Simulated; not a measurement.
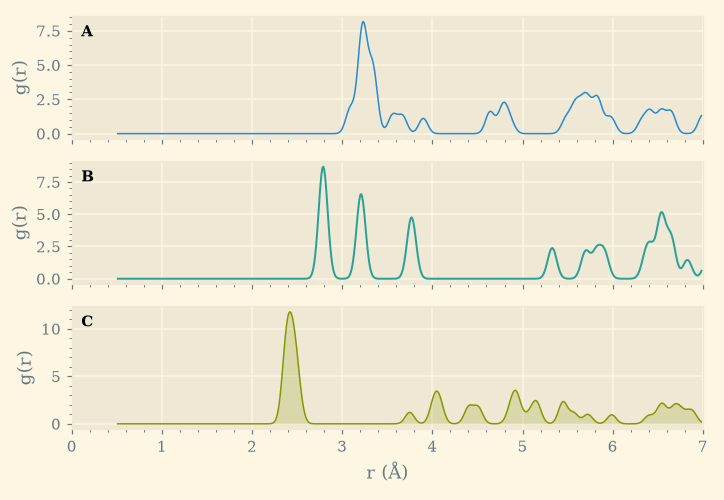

Element-resolved g(r), computed from the atomic positions of WS2, each distance broadened by a Gaussian of σ = 0.05 Å. Structure used: the input geometry of an electronic-structure calculation (not necessarily at equilibrium); the starting structure was generated, so it need not be a known form of this composition.

```
W S
1.0
     5.69524    0.00000    0.00000
     0.00000    3.21288    0.00000
    -0.03436    0.00000    5.82178
W S
2 4
Direct
  0.29968 0.25000 0.49065
  0.70032 0.75000 0.50935
  0.40813 0.75000 0.20810
  0.91821 0.25000 0.27178
  0.59187 0.25000 0.79190
  0.08179 0.75000 0.72822
```

> The panels are unlabelled. Name the pair for each.

panel A is S–S (first distance 3.09 Å); panel B is W–W (first distance 2.79 Å); panel C is W–S (first distance 2.38–2.41 Å).

> Tabulate the first and second shells, merging distances less than 0.12 Å apart and averaging over sites.

```csv
pair,first shell (Å),neighbours in it,second shell (Å),neighbours in the second
S–S,3.09–3.35,9 S per S,3.56–3.67,2
W–W,2.79,2 W per W,3.21,2
W–S,2.38–2.51,6 S per W,3.75,1
```

Timing: the PBE+D3(BJ) single point behind this (6 atoms in its input) took 2.8 min on one thread of Arm Neoverse V2, with a peak memory of 1.1 GiB. Launch command: `dft run input.yaml --threads 1 --pin off --max-ram 2048MiB --backend cpu --events-out ev --progress --plain --runs-dir out`. The host was shared with other jobs. The program was a development build.
